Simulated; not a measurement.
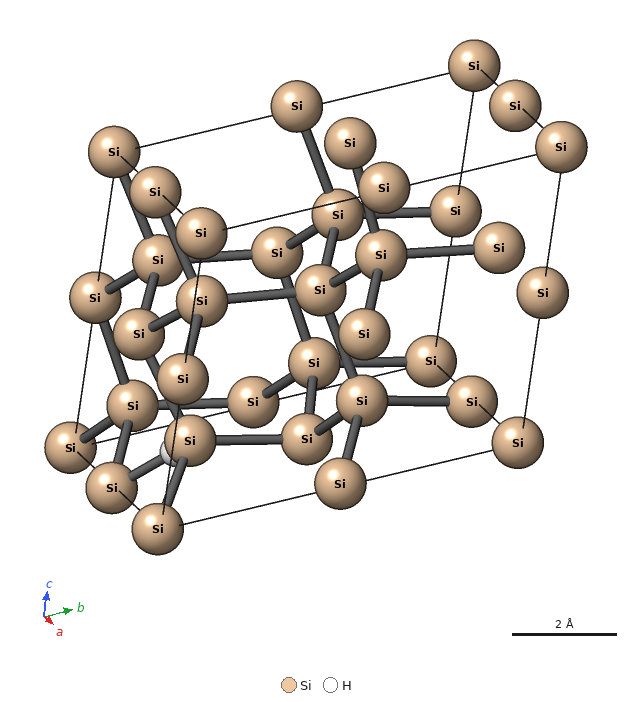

The input geometry (ball-and-stick view of the cell of the calculation, seen slightly off an axis). Near neighbours in the crystal (not all of them lie inside the picture): Si has 4 Si at 2.31 to 2.35 Å; Si has 1 H at 1.63 Å and 3 Si at 2.31 to 2.34 Å; H has 2 Si at 1.63 Å.

## Molecular dynamics, with input and output: Si16H (charge +1) (part 1 of 3)

System: Si16H (defect cell, 17 atoms in the cell, total charge +1).
Method: DFT PBEsol, scalar-relativistic, plane waves, PAW, no spin polarisation.

One setting was made poor on purpose. It belongs to a series of runs on one base structure; here: dynamics from the last frame of the run before.

## Log
```
Warning: md: disabling space-group detection — thermal motion breaks the input geometry's symmetry, so no spatial operation reduces the k-mesh or symmetrises the density; time reversal is kept, so that k and −k are solved as one point where they differ and the mesh holds both, and exact exchange and, on two spinor components, a DFT+U term hold to it where the run has them: on two components no moment then forms, and a state that bears one, which a typed moment (crystal.atoms[].spin; refused beside efield: under a hybrid functional) reaches, can lie lower, under hf by electronvolts; crystal.symmetry.detect: false (a key that needs symmetry detection or time reversal refuses this as the deck is read) with time_reversal: false beside it drops time reversal too
Warning: scf.convergence.dr2_threshold = 1e-3 eV is looser than this run's default, which is 1e-7 eV or tighter. The error in the forces grows as the threshold's square root, so leave the key out unless less accurate forces are enough
Engine: dft, aarch64-unknown-linux-gnu
Pseudopotentials: kind: paw
Pseudopotential: Si, paw, valence charge 4, recommended cutoff 420 eV (normal), Si.paw
Pseudopotential: H, paw, valence charge 1, recommended cutoff 420 eV (normal), H.paw
Functional definition: PBEsol
  exchange = pbesol_x
  correlation = pbesol_c
Crystal: 17 atoms, lattice volume = 320.206 Å³
Basis set: ecut = 420 eV, 6231 PW (Γ), exchange–correlation on 108×108×108 points (8 copies of the dense FFT grid, shifted against one another)
Bands: 49, of which v1, the nominal top of the filled ones, is band 32 counted from 1 (31 counted from 0)
Symmetry: 1 space group operations
k-points: 8
Non-local potential: Si, projectors of the file, l = 0: 2, l = 1: 2, l = 2: 2
Non-local potential: H, projectors of the file, l = 0: 2, l = 1: 1
PAW form: soft (Blöchl's): semilocal exchange-correlation on the pseudo side does not see the compensation charge
PAW frozen core: Si, regenerated for the run's functional, and the local potential with it (the file was generated under x = pbe(κ = 0.804, μ = 0.2195149727645171), c = pbe(β = 0.06672455060314922))
PAW one-centre angular grid: Si, 110 points (default); XC on 64 Gauss nodes
PAW one-centre angular grid: H, 110 points (default); XC on 64 Gauss nodes
Initial density: superposition of atomic densities (neutral atoms scaled as one to the charged cell's electrons: chi_scale 0, normalization atom), corrected by the library's trained network
Initial wavefunctions: pseudopotential atomic-orbital guess
Functional: x = pbesol(κ = 0.804, μ = 0.12345679012345678), c = pbesol(β = 0.046)
SCF iter   1: F=—  HF=-9963.386313 eV  |F-HF|=—  |Δ(HF+E_count)|=         —  Δρ=3.55e-3  dr2=1.30e-1  ethr=1.77e-3  ⟨swp⟩=9.2  Hψ=2223  notcnv=0  defer=20
preconditioner: auto → Resta (q_TF=auto, 2.086 Å⁻¹)  ε∞=5.3  [insulator: Δε(μ)=0.193 eV  Ē_g=7.993 eV  σ=0.020 eV  W_gap=0.98  n_scr=58 (ndim 8)  ℏωp=16.6 eV  f_vac=0.000  D(μ)=0.25/eV (n_scr^D=0)  ε∞_Penn≈5.3]
SCF iter   2: F=—  HF=-9963.357032 eV  |F-HF|=—  |Δ(HF+E_count)|=   2.93e-2  Δρ=1.91e-3  dr2=3.35e-2  ethr=2.03e-4  ⟨swp⟩=2.2  Hψ=517  notcnv=0  defer=65
SCF iter   3: F=—  HF=-9963.348514 eV  |F-HF|=—  |Δ(HF+E_count)|=   8.52e-3  Δρ=4.70e-4  dr2=1.00e-3  ethr=5.24e-5  ⟨swp⟩=3.0  Hψ=630  notcnv=0  defer=70
iter 4 did not close the SCF: its close was put off for the readings that it lacked (scf_convergence_deferred on its scf_iter line)
SCF iter   4: F=-9963.348361 eV  HF=-9963.348525 eV  |F-HF|=1.64e-4  |Δ(HF+E_count)|=   1.10e-5  Δρ=1.56e-4  dr2=2.67e-4  ethr=1.57e-6  ⟨swp⟩=2.0  Hψ=570  notcnv=0  defer=70
iter 5 did not close the SCF: its close was put off for the readings that it lacked (scf_convergence_deferred on its scf_iter line)
SCF iter   5: F=-9963.348481 eV  HF=-9963.348489 eV  |F-HF|=7.98e-6  |Δ(HF+E_count)|=   3.63e-5  Δρ=4.20e-5  dr2=1.86e-5  ethr=4.18e-7  ⟨swp⟩=2.0  Hψ=536  notcnv=0  defer=70
SCF iter   6: F=-9963.348489 eV  HF=-9963.348489 eV  |F-HF|=3.84e-9  |Δ(HF+E_count)|=   1.73e-7  Δρ=7.66e-6  dr2=4.32e-7  ethr=2.90e-8  ⟨swp⟩=1.6  Hψ=1009  notcnv=0
SCF 1 converged in 6 iterations: F = -9963.348489 eV  dr2 = 4.32e-7
  greatest PAW one-centre occupation: 0.645 electrons in one spin orbital (limit 2), on the Si atom at site 9 (counted from 0), in its partial waves of l = 0
md step     0: t =     0.00 fs  T =  1976.5 K  F+E_penalty+E_count = -9963.34848861 eV  E_kin = 4.343136 eV  (6 SCF iters)
Initial density: handed on by an earlier stage of this run
Initial wavefunctions: those handed on with the density
iter 1 solved again at ethr=7.15e-6 eV; its pass at ethr=3.10e-3 eV (dr2=4.57e-3 eV) is discarded
SCF iter   1: F=—  HF=-9963.340681 eV  |F-HF|=—  |Δ(HF+E_count)|=         —  Δρ=1.42e-3  dr2=6.08e-3  ethr=7.15e-6  ⟨swp⟩=6.6  Hψ=1999  notcnv=0  defer=6
preconditioner: auto → Resta (q_TF=auto, 2.086 Å⁻¹)  ε∞=5.3  [insulator: Δε(μ)=0.073 eV  Ē_g=7.976 eV  σ=0.020 eV  W_gap=0.72  n_scr=58 (ndim 8)  ℏωp=16.6 eV  f_vac=0.000  D(μ)=3.37/eV (n_scr^D=14)  ε∞_Penn≈5.3]
SCF iter   2: F=—  HF=-9963.339255 eV  |F-HF|=—  |Δ(HF+E_count)|=   1.43e-3  Δρ=7.07e-4  dr2=1.26e-3  ethr=7.15e-6  ⟨swp⟩=2.5  Hψ=557  notcnv=0  defer=1
SCF iter   3: F=-9963.338892 eV  HF=-9963.338896 eV  |F-HF|=4.18e-6  |Δ(HF+E_count)|=   3.59e-4  Δρ=7.78e-5  dr2=1.64e-5  ethr=1.56e-6  ⟨swp⟩=3.0  Hψ=1351  notcnv=0
SCF 2 converged in 3 iterations: F = -9963.338892 eV  dr2 = 1.64e-5
  greatest PAW one-centre occupation: 0.645 electrons in one spin orbital (limit 2), on the Si atom at site 8 (counted from 0), in its partial waves of l = 0
md step     1: t =     0.50 fs  T =  1899.7 K  F+E_penalty+E_count = -9963.33889192 eV  E_kin = 4.174401 eV  (3 SCF iters)
[... from here on the SCF iterations and repeated set-up lines of each step are left out, up to the last step ...]
SCF 3 converged in 3 iterations: F = -9963.313274 eV  dr2 = 1.74e-5
md step     2: t =     1.00 fs  T =  1948.4 K  F+E_penalty+E_count = -9963.31327425 eV  E_kin = 4.281358 eV  (3 SCF iters)
SCF 4 converged in 3 iterations: F = -9963.273984 eV  dr2 = 1.79e-5
md step     3: t =     1.50 fs  T =  1955.6 K  F+E_penalty+E_count = -9963.27398419 eV  E_kin = 4.297180 eV  (3 SCF iters)
md step     4: t =     2.00 fs  T =  1887.3 K  F+E_penalty+E_count = -9963.22254274 eV  E_kin = 4.147218 eV  (2 SCF iters)
md step     5: t =     2.50 fs  T =  1878.2 K  F+E_penalty+E_count = -9963.15903650 eV  E_kin = 4.127196 eV  (3 SCF iters)
md step     6: t =     3.00 fs  T =  1923.0 K  F+E_penalty+E_count = -9963.08232045 eV  E_kin = 4.225731 eV  (2 SCF iters)
md step     7: t =     3.50 fs  T =  1860.4 K  F+E_penalty+E_count = -9962.99742616 eV  E_kin = 4.087992 eV  (2 SCF iters)
md step     8: t =     4.00 fs  T =  1821.8 K  F+E_penalty+E_count = -9962.90786037 eV  E_kin = 4.003336 eV  (2 SCF iters)
md step     9: t =     4.50 fs  T =  1707.9 K  F+E_penalty+E_count = -9962.81729204 eV  E_kin = 3.753018 eV  (2 SCF iters)
md step    10: t =     5.00 fs  T =  1669.8 K  F+E_penalty+E_count = -9962.72569032 eV  E_kin = 3.669183 eV  (2 SCF iters)
md step    11: t =     5.50 fs  T =  1653.9 K  F+E_penalty+E_count = -9962.63269232 eV  E_kin = 3.634290 eV  (3 SCF iters)
md step    12: t =     6.00 fs  T =  1588.3 K  F+E_penalty+E_count = -9962.54055859 eV  E_kin = 3.490189 eV  (2 SCF iters)
md step    13: t =     6.50 fs  T =  1519.8 K  F+E_penalty+E_count = -9962.44828405 eV  E_kin = 3.339668 eV  (2 SCF iters)
md step    14: t =     7.00 fs  T =  1467.8 K  F+E_penalty+E_count = -9962.35591197 eV  E_kin = 3.225348 eV  (2 SCF iters)
md step    15: t =     7.50 fs  T =  1380.8 K  F+E_penalty+E_count = -9962.26358722 eV  E_kin = 3.034207 eV  (2 SCF iters)
md step    16: t =     8.00 fs  T =  1429.9 K  F+E_penalty+E_count = -9962.17061252 eV  E_kin = 3.141998 eV  (2 SCF iters)
md step    17: t =     8.50 fs  T =  1392.2 K  F+E_penalty+E_count = -9962.07744264 eV  E_kin = 3.059140 eV  (2 SCF iters)
md step    18: t =     9.00 fs  T =  1281.7 K  F+E_penalty+E_count = -9961.98698488 eV  E_kin = 2.816464 eV  (2 SCF iters)
md step    19: t =     9.50 fs  T =  1326.4 K  F+E_penalty+E_count = -9961.89482507 eV  E_kin = 2.914757 eV  (2 SCF iters)
md step    20: t =    10.00 fs  T =  1336.4 K  F+E_penalty+E_count = -9961.79385987 eV  E_kin = 2.936733 eV  (3 SCF iters)
md step    21: t =    10.50 fs  T =  1303.4 K  F+E_penalty+E_count = -9961.68318734 eV  E_kin = 2.864207 eV  (2 SCF iters)
md step    22: t =    11.00 fs  T =  1218.4 K  F+E_penalty+E_count = -9961.56512848 eV  E_kin = 2.677392 eV  (2 SCF iters)
md step    23: t =    11.50 fs  T =  1141.3 K  F+E_penalty+E_count = -9961.44305173 eV  E_kin = 2.507960 eV  (2 SCF iters)
md step    24: t =    12.00 fs  T =  1097.6 K  F+E_penalty+E_count = -9961.31773609 eV  E_kin = 2.411969 eV  (2 SCF iters)
md step    25: t =    12.50 fs  T =  1051.8 K  F+E_penalty+E_count = -9961.18893022 eV  E_kin = 2.311331 eV  (2 SCF iters)
md step    26: t =    13.00 fs  T =   951.5 K  F+E_penalty+E_count = -9961.06049858 eV  E_kin = 2.090926 eV  (2 SCF iters)
md step    27: t =    13.50 fs  T =   908.6 K  F+E_penalty+E_count = -9960.93244315 eV  E_kin = 1.996638 eV  (2 SCF iters)
md step    28: t =    14.00 fs  T =   835.4 K  F+E_penalty+E_count = -9960.80599035 eV  E_kin = 1.835637 eV  (2 SCF iters)
md step    29: t =    14.50 fs  T =   767.2 K  F+E_penalty+E_count = -9960.68753755 eV  E_kin = 1.685815 eV  (2 SCF iters)
md step    30: t =    15.00 fs  T =   730.6 K  F+E_penalty+E_count = -9960.57974622 eV  E_kin = 1.605425 eV  (2 SCF iters)
md step    31: t =    15.50 fs  T =   733.1 K  F+E_penalty+E_count = -9960.49006438 eV  E_kin = 1.610843 eV  (3 SCF iters)
md step    32: t =    16.00 fs  T =   753.8 K  F+E_penalty+E_count = -9960.41884788 eV  E_kin = 1.656362 eV  (2 SCF iters)
md step    33: t =    16.50 fs  T =   823.6 K  F+E_penalty+E_count = -9960.36394247 eV  E_kin = 1.809693 eV  (2 SCF iters)
md step    34: t =    17.00 fs  T =   794.7 K  F+E_penalty+E_count = -9960.33017405 eV  E_kin = 1.746336 eV  (2 SCF iters)
md step    35: t =    17.50 fs  T =   808.0 K  F+E_penalty+E_count = -9960.31753228 eV  E_kin = 1.775485 eV  (2 SCF iters)
md step    36: t =    18.00 fs  T =   848.0 K  F+E_penalty+E_count = -9960.32239988 eV  E_kin = 1.863469 eV  (2 SCF iters)
md step    37: t =    18.50 fs  T =   972.8 K  F+E_penalty+E_count = -9960.33614801 eV  E_kin = 2.137550 eV  (2 SCF iters)
md step    38: t =    19.00 fs  T =   975.2 K  F+E_penalty+E_count = -9960.34876991 eV  E_kin = 2.142897 eV  (2 SCF iters)
md step    39: t =    19.50 fs  T =   952.1 K  F+E_penalty+E_count = -9960.36325378 eV  E_kin = 2.092109 eV  (2 SCF iters)
md step    40: t =    20.00 fs  T =   916.8 K  F+E_penalty+E_count = -9960.37768454 eV  E_kin = 2.014666 eV  (3 SCF iters)
md step    41: t =    20.50 fs  T =   974.2 K  F+E_penalty+E_count = -9960.38628198 eV  E_kin = 2.140621 eV  (2 SCF iters)
md step    42: t =    21.00 fs  T =  1019.9 K  F+E_penalty+E_count = -9960.39112969 eV  E_kin = 2.241131 eV  (2 SCF iters)
md step    43: t =    21.50 fs  T =  1025.1 K  F+E_penalty+E_count = -9960.39135969 eV  E_kin = 2.252540 eV  (2 SCF iters)
md step    44: t =    22.00 fs  T =  1073.3 K  F+E_penalty+E_count = -9960.38519019 eV  E_kin = 2.358405 eV  (2 SCF iters)
md step    45: t =    22.50 fs  T =  1095.1 K  F+E_penalty+E_count = -9960.37007789 eV  E_kin = 2.406296 eV  (2 SCF iters)
md step    46: t =    23.00 fs  T =  1102.3 K  F+E_penalty+E_count = -9960.35213974 eV  E_kin = 2.422276 eV  (2 SCF iters)
md step    47: t =    23.50 fs  T =  1083.5 K  F+E_penalty+E_count = -9960.34920854 eV  E_kin = 2.380867 eV  (2 SCF iters)
md step    48: t =    24.00 fs  T =  1115.2 K  F+E_penalty+E_count = -9960.36186201 eV  E_kin = 2.450483 eV  (2 SCF iters)
md step    49: t =    24.50 fs  T =  1167.0 K  F+E_penalty+E_count = -9960.38629845 eV  E_kin = 2.564455 eV  (2 SCF iters)
md step    50: t =    25.00 fs  T =  1099.2 K  F+E_penalty+E_count = -9960.41917978 eV  E_kin = 2.415416 eV  (2 SCF iters)
md step    51: t =    25.50 fs  T =  1066.2 K  F+E_penalty+E_count = -9960.46021041 eV  E_kin = 2.342869 eV  (3 SCF iters)
md step    52: t =    26.00 fs  T =  1041.0 K  F+E_penalty+E_count = -9960.50863338 eV  E_kin = 2.287459 eV  (2 SCF iters)
md step    53: t =    26.50 fs  T =  1130.7 K  F+E_penalty+E_count = -9960.56187977 eV  E_kin = 2.484569 eV  (2 SCF iters)
md step    54: t =    27.00 fs  T =  1180.4 K  F+E_penalty+E_count = -9960.61731186 eV  E_kin = 2.593811 eV  (2 SCF iters)
md step    55: t =    27.50 fs  T =  1241.5 K  F+E_penalty+E_count = -9960.66787565 eV  E_kin = 2.727996 eV  (2 SCF iters)
md step    56: t =    28.00 fs  T =  1242.8 K  F+E_penalty+E_count = -9960.70448807 eV  E_kin = 2.730916 eV  (2 SCF iters)
md step    57: t =    28.50 fs  T =  1296.8 K  F+E_penalty+E_count = -9960.72844480 eV  E_kin = 2.849527 eV  (2 SCF iters)
md step    58: t =    29.00 fs  T =  1346.3 K  F+E_penalty+E_count = -9960.74134089 eV  E_kin = 2.958453 eV  (2 SCF iters)
md step    59: t =    29.50 fs  T =  1348.1 K  F+E_penalty+E_count = -9960.74375691 eV  E_kin = 2.962406 eV  (2 SCF iters)
md step    60: t =    30.00 fs  T =  1377.5 K  F+E_penalty+E_count = -9960.73993530 eV  E_kin = 3.026924 eV  (3 SCF iters)
md step    61: t =    30.50 fs  T =  1386.2 K  F+E_penalty+E_count = -9960.72962430 eV  E_kin = 3.045981 eV  (2 SCF iters)
md step    62: t =    31.00 fs  T =  1411.0 K  F+E_penalty+E_count = -9960.70988769 eV  E_kin = 3.100483 eV  (2 SCF iters)
md step    63: t =    31.50 fs  T =  1409.2 K  F+E_penalty+E_count = -9960.68333862 eV  E_kin = 3.096512 eV  (2 SCF iters)
md step    64: t =    32.00 fs  T =  1441.5 K  F+E_penalty+E_count = -9960.65509937 eV  E_kin = 3.167654 eV  (2 SCF iters)
md step    65: t =    32.50 fs  T =  1493.7 K  F+E_penalty+E_count = -9960.62622444 eV  E_kin = 3.282314 eV  (2 SCF iters)
md step    66: t =    33.00 fs  T =  1465.4 K  F+E_penalty+E_count = -9960.59820412 eV  E_kin = 3.220117 eV  (2 SCF iters)
md step    67: t =    33.50 fs  T =  1482.5 K  F+E_penalty+E_count = -9960.57925924 eV  E_kin = 3.257625 eV  (2 SCF iters)
md step    68: t =    34.00 fs  T =  1448.1 K  F+E_penalty+E_count = -9960.57242397 eV  E_kin = 3.182068 eV  (2 SCF iters)
md step    69: t =    34.50 fs  T =  1493.9 K  F+E_penalty+E_count = -9960.57201166 eV  E_kin = 3.282688 eV  (2 SCF iters)
```

Timing: the PBEsol dynamics run behind this (17 atoms in its input) took 10 min on one thread of Arm Neoverse V1, with a peak memory of 0.6 GiB. Launch command: `dft run input.yaml --threads 1 --pin off --max-ram 3072MiB --backend cpu --events-out ev --progress --plain --runs-dir out`. The host was shared, and the program was a development build.
